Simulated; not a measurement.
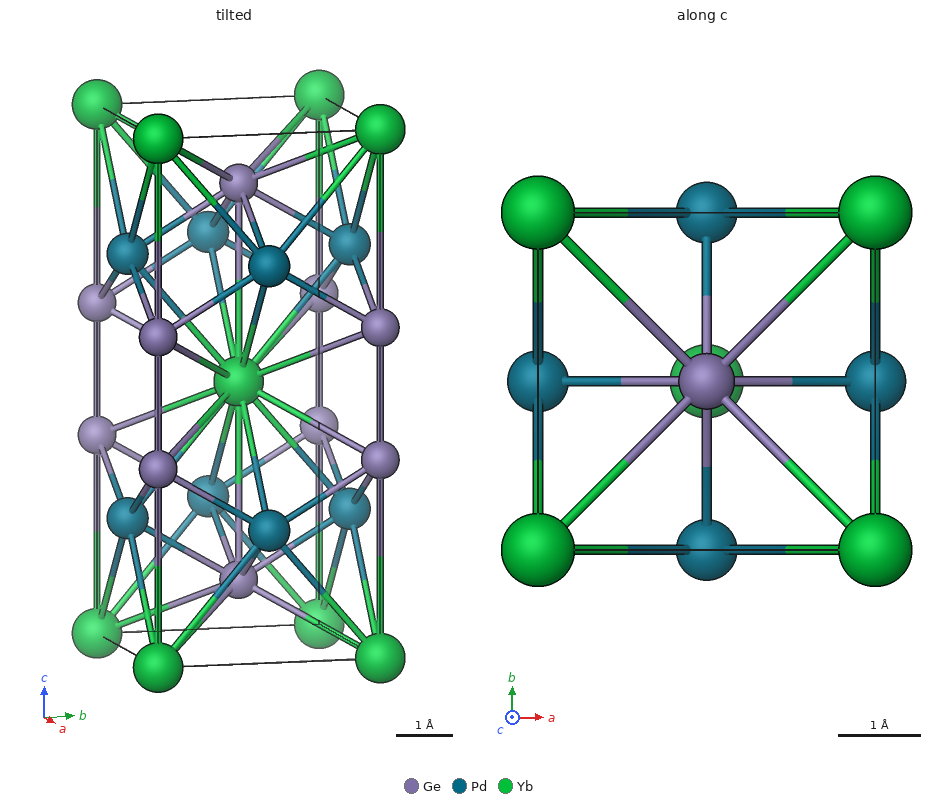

Crystal structure, ball-and-stick style, seen slightly off an axis and along the c axis. Thin lines show the conventional unit cell, with boundary atoms drawn in all their periodic places. Cell: a = 4.16 Å, b = 4.16 Å, c = 9.66 Å, α = 90.00°, β = 90.00°, γ = 90.00°.

The picture shows a generated cell, made by putting these elements into a known structure type (the compound may or may not exist in this form); the geometry isn't optimised. It was run through an electronic-structure code as a DFT input.

Question: What can be read from this drawing?

Answer: The material is YbGe$_{2}$Pd$_{2}$. The atoms follow space group I4/mmm (No. 139); the Bravais lattice is body-centred tetragonal. In terms of structure types, this is ThCr₂Si₂ type. Content of the cell: 2 Yb, 4 Ge, 4 Pd (Z = 2). The neighbours of Ge are five Yb, four Pd and one Ge (about 3.2 to 3.6 Å to Yb, 2.4 Å to Pd, 2.4 Å to Ge). The coordination shell of Yb holds ten Ge and eight Pd (about 3.2 to 3.6 Å to Ge, 3.2 Å to Pd). Not all metal-metal contacts are counted. The bonds build a three-dimensional framework.

Method used: unnamed code, DFT, PAW plane waves, LDA, spin-orbit. It ran with wavefunction cutoff 420 eV, k-points about 0.33 Å⁻¹ apart, Fermi-Dirac smearing of 0.063 eV, no moments seeded, so the run stays non-magnetic, spinor wavefunctions.

Question: Classify it as metallic or gapped, with the value.

Answer: A metal: bands cross the Fermi level.

Question: How are the electrons shared out in a Bader analysis?

Answer: Yb +1.39 e; Ge -0.02 e; Pd -0.68 e.

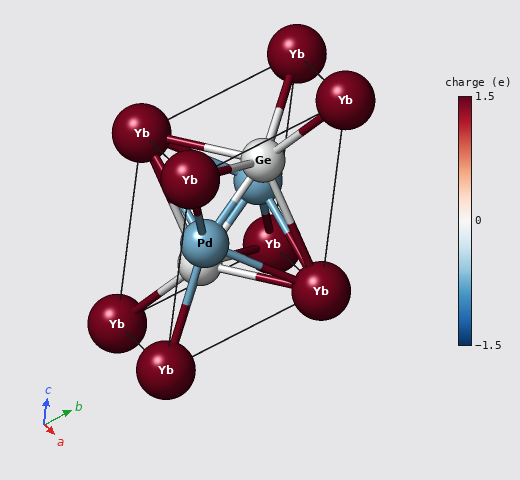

The atoms coloured by those charges. The run's cell of 5 atoms is drawn, so axes and origin can differ from the first picture.

Question: Can this geometry be taken as optimised?

Answer: No. The largest force is 0.87 eV/Å, on Ge. The pressure is 6.9 GPa, so the cell would expand.

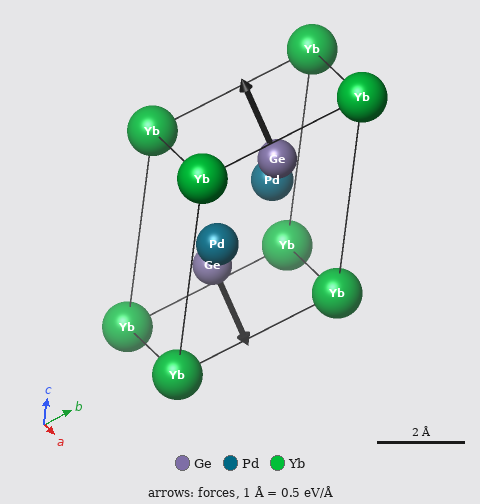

The forces as arrows. The run's cell of 5 atoms is drawn, so axes and origin can differ from the first picture.

Run time: the run behind this (5 atoms in its input) took 2.4 min of wall time on 2 threads (processor not recorded). The program was a development build.
